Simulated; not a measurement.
FePt$_{4}$

Input

```
crystal:
  lattice:
    - [2.7499184511, 0.0, 0.0]
    - [-1.3749592256, 2.381499237, 0.0]
    - [0.0, 0.0, 22.9992208705]
  atoms:
    - { symbol: Fe, position: [0.3333333333, 0.6666666667, 0.0], spin: 3.29 }
    - { symbol: Fe, position: [0.6666666667, 0.3333333333, 0.5], spin: -3.29 }
    - { symbol: Pt, position: [0.3333333333, 0.6666666667, 0.8019124294] }
    - { symbol: Pt, position: [0.3333333333, 0.6666666667, 0.1980875706] }
    - { symbol: Pt, position: [0.6666666667, 0.3333333333, 0.3019131467] }
    - { symbol: Pt, position: [0.6666666667, 0.3333333333, 0.6980868533] }
    - { symbol: Pt, position: [0.3333333333, 0.6666666667, 0.407935802], spin: -0.25 }
    - { symbol: Pt, position: [0.3333333333, 0.6666666667, 0.592064198], spin: -0.25 }
    - { symbol: Pt, position: [0.6666666667, 0.3333333333, 0.9079352297], spin: 0.25 }
    - { symbol: Pt, position: [0.6666666667, 0.3333333333, 0.0920647703], spin: 0.25 }
basis:
  ecutwfc: 420
kpoints:
  mp_grid: { grid: [18, 18, 2] }
hamiltonian:
  xc: pbe
scf:
  occupations: { method: gaussian, width: 0.1 }
output:
  forces: true
  stress: true
  eigenvalues: true
  populations: true
  write_density: true
  write_potential: true
  elf: true
  volumetric_format: npy
magnetization:
  spin_polarized: true
relax:
  adjacent_minimum: "off"
  f_tol: 0.01
  max_steps: 80
  cell: { stress_tol: 0.05 }
```

Run with:

```sh
dft run input.yaml --threads 4 --pin off --max-ram 8192MiB --backend cpu --events-out ev --progress --plain --runs-dir out
```

Below, planes, directions and counts refer to the cell of the magnetic structure (a = 2.75 Å, b = 2.75 Å, c = 23.05 Å, α = 90.00°, β = 90.00°, γ = 120.00°).

The fields are those of the relaxed geometry.

Space group P6₃/mmc; a structure generated by program, which may or may not match a known phase; spin-polarised.

All numbers below come from DFT PBE, scalar-relativistic, plane waves, PAW.

In a PAW calculation such maps are meaningful between the atoms, not at the nuclei.

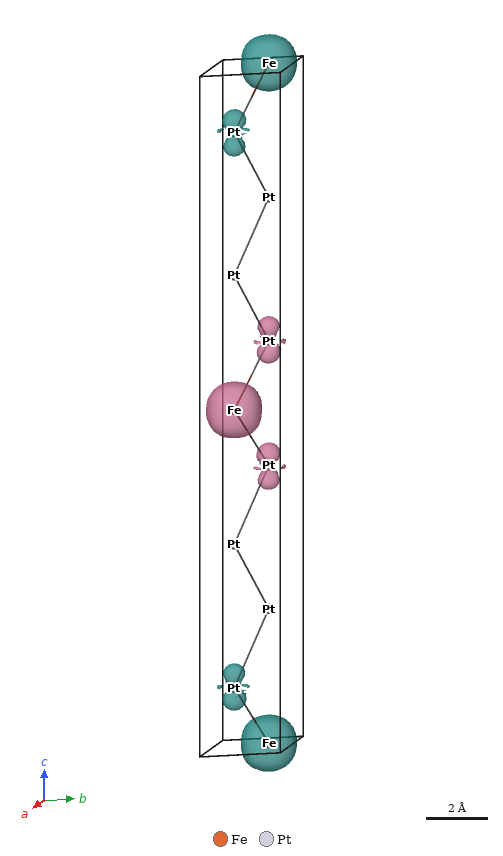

Figure 1. Isosurfaces of the magnetisation density (up minus down) at +0.1 (teal) and −0.1 e/Å³ (pink), seen slightly off an axis. Sticks mark near contacts.

### Where is the spin, and how is it ordered?

The largest spin moments sit on Fe: +3.0 μB and −3.0 μB in one cell of 10 atoms, with smaller moments on Pt (±0.28 μB): antiferromagnetic in this solution, which needn't be the ground state, with nearest magnetic neighbours parallel and the sign changing further off. The cell of the calculation (10 atoms) carries 0.0 μB of net spin moment.

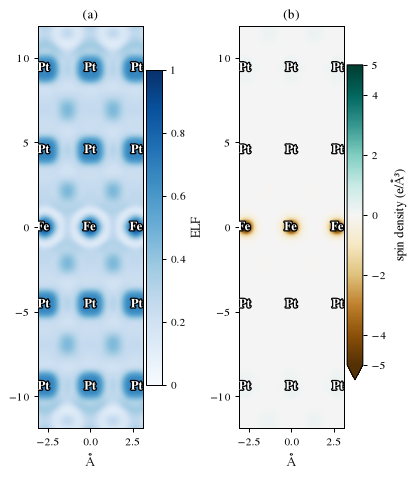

Figure 2. (a) ELF; (b) magnetisation density (up minus down) on the (100) plane of the cell of the magnetic structure.

### Read the bonding off the picture.

Atoms in the plane: Fe and Pt.
Atoms just off the plane (Fe, 0.8 Å away and Pt, 0.8 Å away) can leave unmarked features too.
Fe–Fe (2.75 Å): the ELF is about 0.25 at the midpoint (no localised pair shows between them).
Pt–Pt (2.75 Å): the ELF is about 0.30 at the midpoint: no localised pair shows between them.
The features right at Fe and Pt lie inside the PAW spheres, where the map follows smoothed inner orbitals and isn't to be read closely.

### Does the calculation give a band gap?

It is gapless in this calculation (a metal or semimetal).

The PBE cell relaxation behind this (10 atoms in its input) took 14 min of wall time on 4 threads of Intel Xeon at 2.5 GHz (Skylake/Cascade Lake), with a peak memory of 2 GiB. The host was shared, so the time is rough. The program was a development build.
